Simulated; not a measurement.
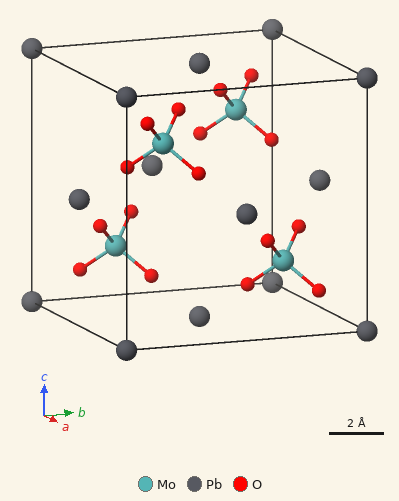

Phonons of solid MoPbO₄ (a generated structure), space group F-43m (No. 216), at the zone centre. The picture is a ball-and-stick view of the conventional cell (4 times the calculation's cell), seen slightly off an axis. Lengths and directions refer to the drawn axes. Only the shorter bonds are drawn.

Method: DFT PBE, scalar-relativistic, plane waves, PAW. Settings: plane-wave cutoff 420 eV; k-point mesh 4 × 4 × 4; occupations fixed; no spin polarisation.

Frequencies are those without the non-analytic (LO–TO) term.

List the optical modes.

The calculation's cell holds 6 atoms, so there are 15 optical modes, in 6 levels. The optical modes span T₁ + 3T₂ + E + A₁. The lowest is so near zero that its sign isn't certain.

```json
{"level": "1", "symmetry": "T₁", "frequency (cm⁻¹)": "6", "activity": "silent"}
{"level": "2", "symmetry": "T₂", "frequency (cm⁻¹)": "126", "activity": "infrared- and Raman-active"}
{"level": "3", "symmetry": "E", "frequency (cm⁻¹)": "280", "activity": "Raman-active"}
{"level": "4", "symmetry": "T₂", "frequency (cm⁻¹)": "282", "activity": "infrared- and Raman-active"}
{"level": "5", "symmetry": "T₂", "frequency (cm⁻¹)": "761", "activity": "infrared- and Raman-active"}
{"level": "6", "symmetry": "A₁", "frequency (cm⁻¹)": "913", "activity": "Raman-active"}
```

The modes drawn as arrows (one member of each degenerate set):

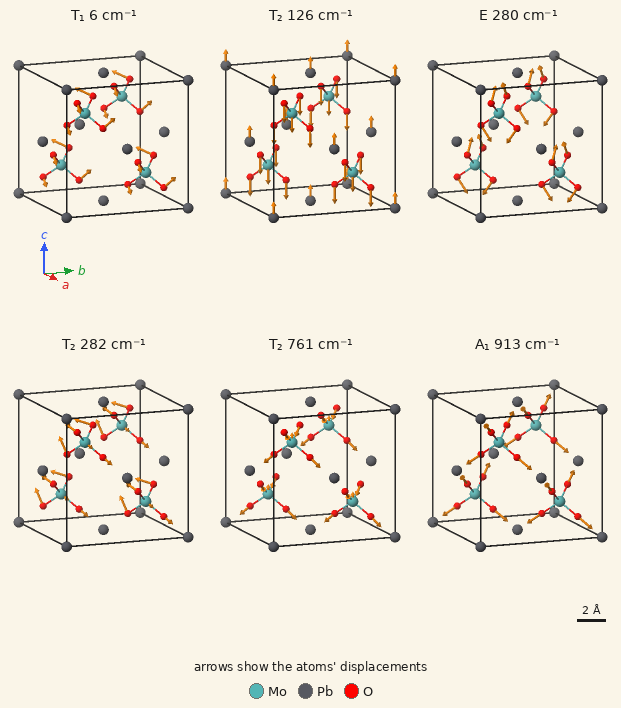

Cost: the PBE phonon run behind this took 2.1 min of wall time on one thread of AMD EPYC 7R43 (Zen 3), with a peak memory of 1.1 GiB. The command was `dft run input.yaml --threads 1 --pin off --max-ram 2560MiB --backend cpu --events-out ev --progress --plain --runs-dir out`. The host was shared, so the time is rough. The program was a development build.
